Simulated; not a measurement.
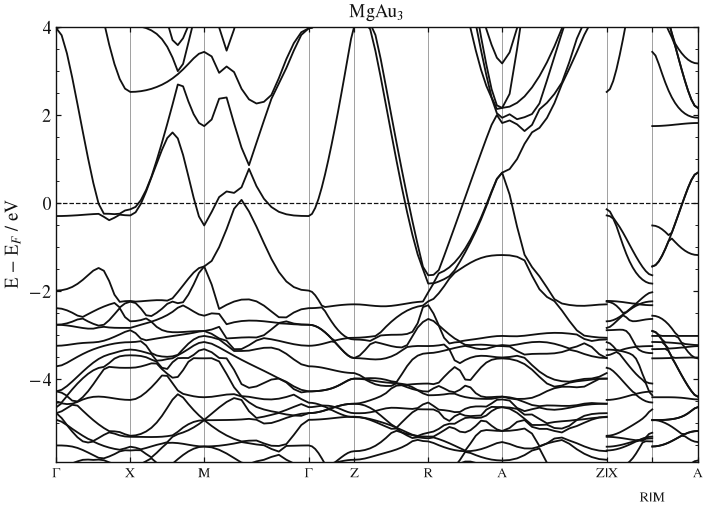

Write a caption that states what the plot shows.

Band structure of MgAu₃, space group P4/mmm, 4 atoms in the cell. Method: DFT PBE, scalar-relativistic, plane waves, PAW, no spin polarisation, 14×14×8 k mesh, 420 eV cutoff, Gaussian smearing of 0.1 eV. Energies are counted from the Fermi level.

A metal: 3 bands cross the Fermi level along this path. Bands cross the Fermi level on Γ–X, X–M, M–Γ, Γ–Z, Z–R, R–A, A–Z and M–A, and not on X–R. At X the nearest levels lie 0.14 eV below and 2.52 eV above the Fermi level.

The structure is an invented one, so it need not be a known or stable phase. Spin-orbit coupling is left out, which matters for Au.

Run time: the PBE single point behind this (4 atoms in its input) needed 84 s on one thread of Intel Xeon Platinum 8375C (Ice Lake), with a peak memory of 0.83 GiB. The host was shared, and the program was a development build.
